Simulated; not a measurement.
Structure (in its standard cell), coordinates from a relaxation with the program, DFT, RPBE, plane waves (420 eV) with PAW, scalar-relativistic; the starting structure was generated, so it need not be a known form of this composition:

```
Ta
1.0
     2.96013    0.00000    0.00000
    -1.48006    2.56354    0.00000
     0.00000    0.00000   10.08241
Ta
4
Direct
  0.00000 0.00000 0.00000
  0.00000 0.00000 0.50000
  0.33333 0.66667 0.25000
  0.66667 0.33333 0.75000
```

Q: Predict the [100] zone-axis pattern (120 kV, kinematic, B = 0.3 Å²).

A: The spots form a rectangular net whose two shortest vectors correspond to d = 10.08 Å and 2.56 Å, 90.0° apart. They are 0 0 1 (itself extinct) and 0 1 0. The pattern has symmetry 2mm. A screw axis and a glide plane both extinguish reflections such as 0 0 1, 0 0 3, 0 0 5; reflections such as 0 3 -1, 0 3 1, 0 3 -3 are allowed by the space group but vanish because the atoms sit on special positions; reflections such as 0 0 2, 0 0 6, 0 0 10 are allowed by the space group alone, but for these atoms absent or too weak to see.

Strongest reflections with d > 0.95 Å, one of each family (|F|² from tabulated Gaussian fits of the electron scattering factors, times a small damping for the curvature of the Ewald sphere):

```tsv
hkl	d (Å)	I (strongest = 100)
0 0 4	2.521	100
0 1 2	2.285	48
0 0 8	1.260	27
0 1 6	1.405	19
0 1 1	2.484	18
0 2 2	1.242	15
```

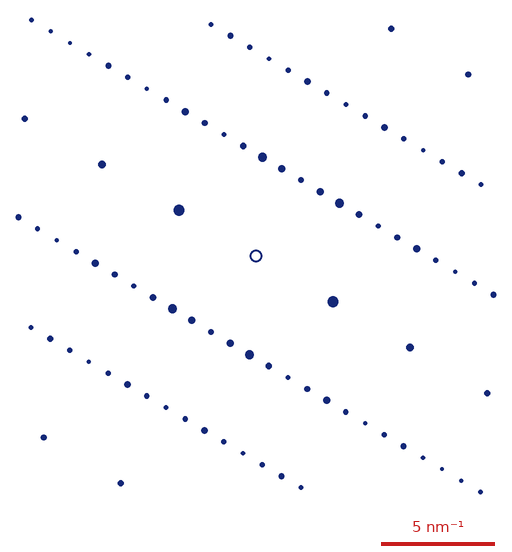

Calculated pattern, seen from the source side with [100] pointing towards the source.

The RPBE relaxation behind this (4 atoms in its input) took 19 s (wall time) on 2 threads (processor not recorded). The program was a development build.
